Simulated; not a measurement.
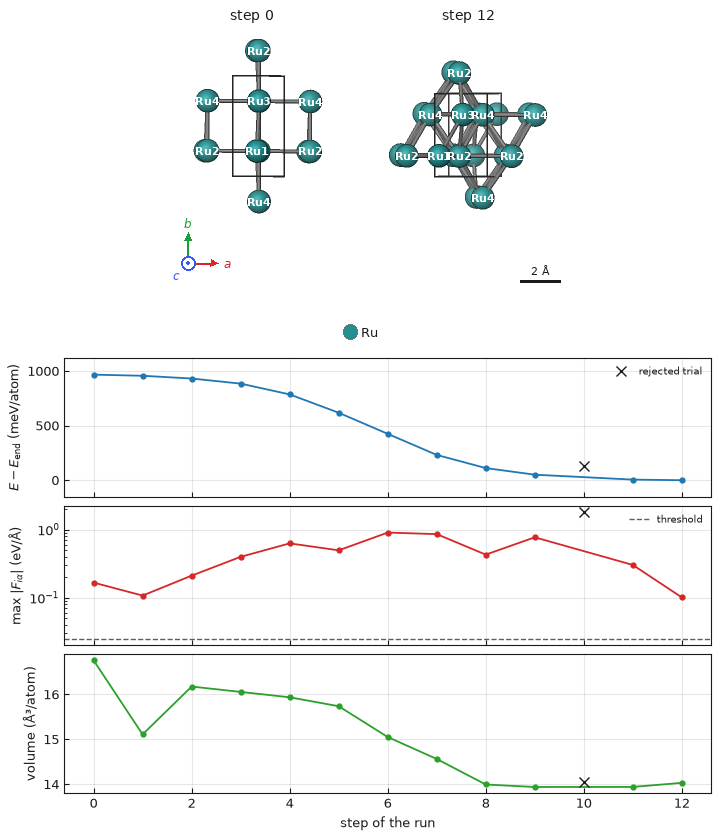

First and last geometry of a relaxation of a crystal of Ru (a generated structure, set up in P1) (coarse preliminary run), with the history of the run. A ball-and-stick model of the cell of the calculation, seen along the c axis.

Level of theory: DFT PBE, scalar-relativistic, plane waves, PAW.

Input file:
```yaml
crystal:
  lattice:
    - [2.6061717856, -0.0106876509, 0.0020676239]
    - [-0.0213753018, 5.0967889824, 0.0157462734]
    - [0.0041352479, 0.0157462734, 5.0469503508]
  atoms:
    - { symbol: Ru, position: [0.4695955328, 0.251312338, 0.2600455653] }
    - { symbol: Ru, position: [0.5084292253, 0.2516872034, 0.7469783724] }
    - { symbol: Ru, position: [0.5132533162, 0.7486160559, 0.2445689372] }
    - { symbol: Ru, position: [0.5087219257, 0.7483844027, 0.7484071251] }
basis:
  ecutwfc: 420
kpoints:
  mp_grid: { grid: [8, 4, 4] }
hamiltonian:
  xc: pbe
scf:
  occupations: { method: gaussian, width: 0.2 }
  lower_state_search: "off"
output:
  forces: true
  stress: true
  eigenvalues: true
relax:
  adjacent_minimum: "off"
  f_tol: 0.025
  max_steps: 60
  cell: { stress_tol: 0.25 }
```

Launched with:
```bash
dft run input.yaml --threads 1 --pin off --max-ram 2560MiB --backend cpu --events-out ev --progress --plain --runs-dir out
```

Read the history and describe the run.

The run was cut off at its time limit before the relaxation converged, so the last structure is only a point on the way. The largest move relative to the cell is that of Ru4, 1.06 Å along [3 0 −1]. The drawn cell changes as follows: a 2.606 → 2.685 Å (+3.0 %), b 5.097 → 4.210 Å (−17.4 %), c 5.047 → 5.159 Å (+2.2 %), α 89.6° → 90.3°, β 89.9° → 105.7°, γ 90.5° → 90.1°; the volume changes by −16.3 %. Among the contacts that change: Ru1–Ru4 4.351 → 2.968 Å, Ru1–Ru4 (another image) 4.326 → 3.028 Å, Ru2–Ru3 3.578 → 2.503 Å, Ru2–Ru4 3.648 → 2.682 Å. New near contacts form, among them: Ru1–Ru2 (3.61 → 2.70 Å), Ru1–Ru3 (3.56 → 2.69 Å), Ru1–Ru3 (3.57 → 2.68 Å), Ru1–Ru4 (3.55 → 2.93 Å). Bond angles that change, for instance: Ru2–Ru4–Ru2 179.7° → 103.1°, Ru3–Ru1–Ru3 173.8° → 103.1°, Ru2–Ru4–Ru3 90.5° → 55.3°. The space group (tolerance 0.01 Å) goes from P1 (No. 1) to P-1 (No. 2). Over 11 accepted moves (12 points after the start) the energy falls by 967 meV per atom. The largest force component goes from 0.17 to 0.1 eV/Å. The pressure goes from −10.59 to −0.87 GPa. The line search rejected the trial step at point 10 of the run, counted from 0.

Time and hardware: the PBE cell relaxation behind this (4 atoms in its input) was stopped at its time limit after 7.9 min of wall time on one thread of Intel Xeon at 2.5 GHz (Skylake/Cascade Lake), with a peak memory of 0.43 GiB. The host was shared, so the time is rough. The program was a development build.
